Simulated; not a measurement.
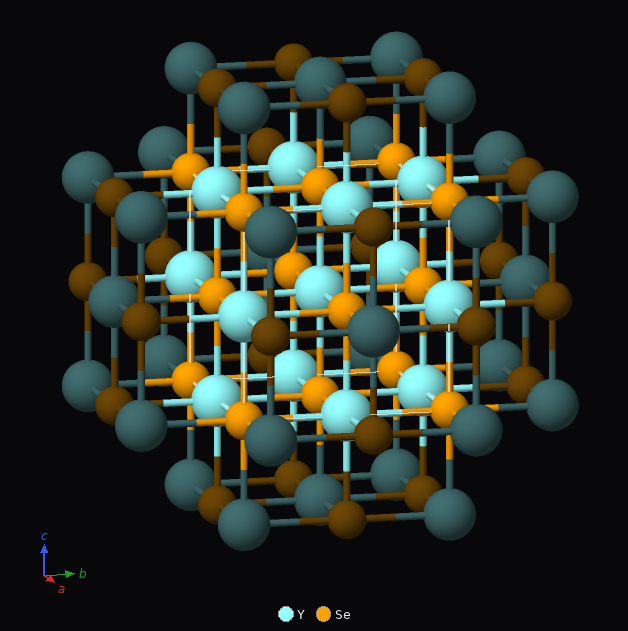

View slightly off an axis, drawn as a ball-and-stick model. The conventional unit cell is outlined; an atom on or near a face, edge or corner is repeated at each equivalent position. Outside the box, the atoms bonded to those within are drawn, in fainter colours.

YSe, rock salt (NaCl type), space group Fm-3m (No. 225), a = 5.770 Å, b = 5.770 Å, c = 5.770 Å, α = 90.00°, β = 90.00°, γ = 90.00°. Provenance: a structure type known for this compound. Earlier steps of the study may have refined or changed the cell and positions. An electronic-structure calculation with the program was run on it.

This one geometry was computed with an electronic-structure code (DFT, plane waves, PAW) at five levels of theory: LDA, r2SCAN, PBEsol, PBE and PBE with spin-orbit coupling.

Which level gives the highest pressure at this volume, and what does that say about its equilibrium volume?

Answer. Highest: r2SCAN (-0.4 GPa), PBE (0.0 GPa) and PBE with spin-orbit coupling (0.0 GPa), which points to the largest equilibrium volume. Lowest, with the smallest volume: LDA (-5.4 GPa). Levels within 0.5 GPa of each other can't be told apart.

How does the band gap change with the level of theory?

Answer. All levels give a metal.

Collect the results in a table.

Answer.
| level | cutoff (eV) | k-mesh of the run's cell | gap (eV) | pressure (GPa) |
| --- | --- | --- | --- | --- |
| LDA | 420 | 10×10×10 | metal | -5.4 |
| r2SCAN | 500 | 10×10×10 | metal | -0.4 |
| PBEsol | 420 | 10×10×10 | metal | -3.3 |
| PBE | 420 | 10×10×10 | metal | 0.0 |
| PBE with spin-orbit coupling | 420 | 10×10×10 | metal | 0.0 |

Gaps are taken on the k-mesh, the band path or extra points of each run.

Wall times with 2 atoms in the input: PBE single point, 1.8 s; PBEsol single point, 2.4 s; LDA single point, 2.4 s; r2SCAN single point, 5.1 s; PBE single point with spin-orbit coupling, 13 s. They ran on 2 threads of Intel Xeon at 2.7 GHz. Launch command: `dft run input.yaml --threads 2 --pin off --max-ram 2662MiB --backend cpu --events-out ev --progress --plain --runs-dir out`. The times give a sense of scale, and aren't a controlled comparison. The hosts were shared with other jobs. The program was a development build.
